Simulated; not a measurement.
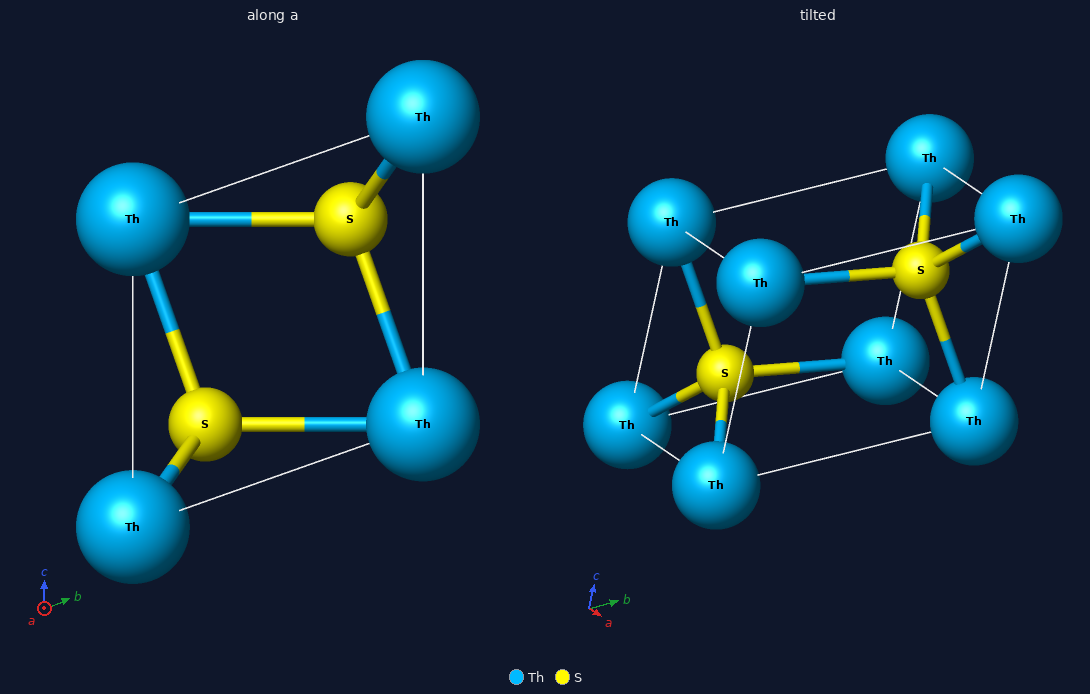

Drawn in the ball-and-stick manner and seen along the a axis and slightly off an axis. The parallelepiped is the simulation cell.

Here is the input:
```yaml
crystal:
  lattice:
    - [0.0, 3.3339700228, 3.3339700228]
    - [3.3339700228, 0.0, 3.3339700228]
    - [3.3339700228, 3.3339700228, 0.0]
  atoms:
    - { symbol: Th, position: [0.0, 0.0, 0.0] }
    - { symbol: S, position: [0.25, 0.25, 0.25] }
    - { symbol: S, position: [0.75, 0.75, 0.75] }
basis:
  ecutwfc: 420
  ecutrho_ratio: 4
kpoints:
  mp_grid: { grid: [6, 6, 6] }
hamiltonian:
  xc: pbe
scf:
  occupations: { method: gaussian, width: 0.05 }
output:
  forces: true
  stress: true
  eigenvalues: true
  populations: true
  hubbard: { sites: [{ species: Th, l: f }] }
magnetization:
  noncollinear: true
  spin_orbit: true
```

Results below were computed with DFT PBE, spin-orbit coupling, plane waves, PAW; the settings were wavefunction cutoff 420 eV, Brillouin-zone sampling on a 6×6×6 mesh, Gaussian smearing of 0.05 eV, no moments seeded, so the run stays non-magnetic, spinor wavefunctions.

What is the electronic character?

A semiconductor at this level, with a gap of 2.59 eV on the k-mesh (the true edges may lie between mesh points, so the gap can be somewhat smaller).

State the hydrostatic pressure.

The computed pressure is 0.2 GPa (compressed: it would expand).

The structure comes from a structure type filled with these elements by a generator (whether the compound takes this form wasn't checked). The cell was then set to another volume. A calculation with the program used it as input.

The PBE single point with spin-orbit coupling behind this (3 atoms in its input) took 5.2 s of wall time on 4 threads (processor not recorded). The program was a development build.
